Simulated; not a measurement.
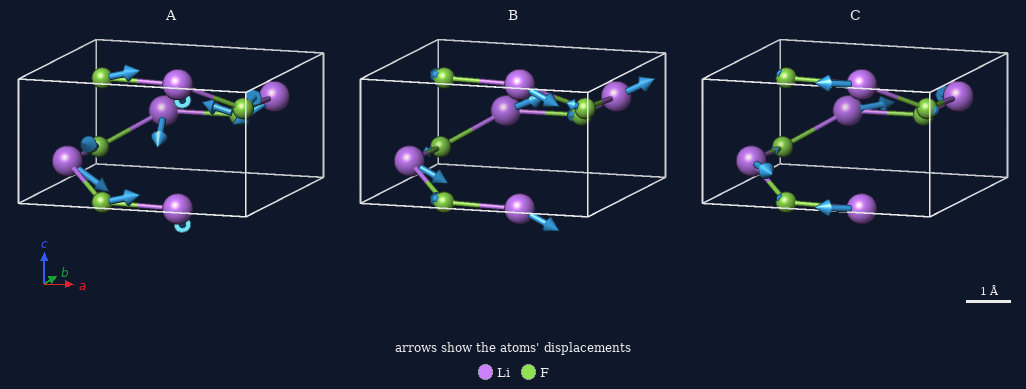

Modes of solid LiF (a generated structure), space group P4₃ (No. 78), at the zone centre (one member of each degenerate set). The blue arrows are the displacements of the atoms (eigenvector over the root of the mass), of arbitrary overall length and sign. A ball-and-stick model of the cell of the calculation, seen slightly off an axis.

All numbers below come from DFT PBE, scalar-relativistic, plane waves, PAW.

Frequencies are those without the non-analytic (LO–TO) term.

**Which are infrared-active and which Raman-active?**

A is A, infrared- and Raman-active by symmetry (304 cm⁻¹). B is E, infrared- and Raman-active by symmetry (443 cm⁻¹). C is B, Raman-active by symmetry (614 cm⁻¹).

Time and hardware: the PBE phonon run behind this needed 7.7 min of wall time on one thread of Arm Neoverse V1, with a peak memory of 0.96 GiB. The host was shared with other jobs. The program was a development build.
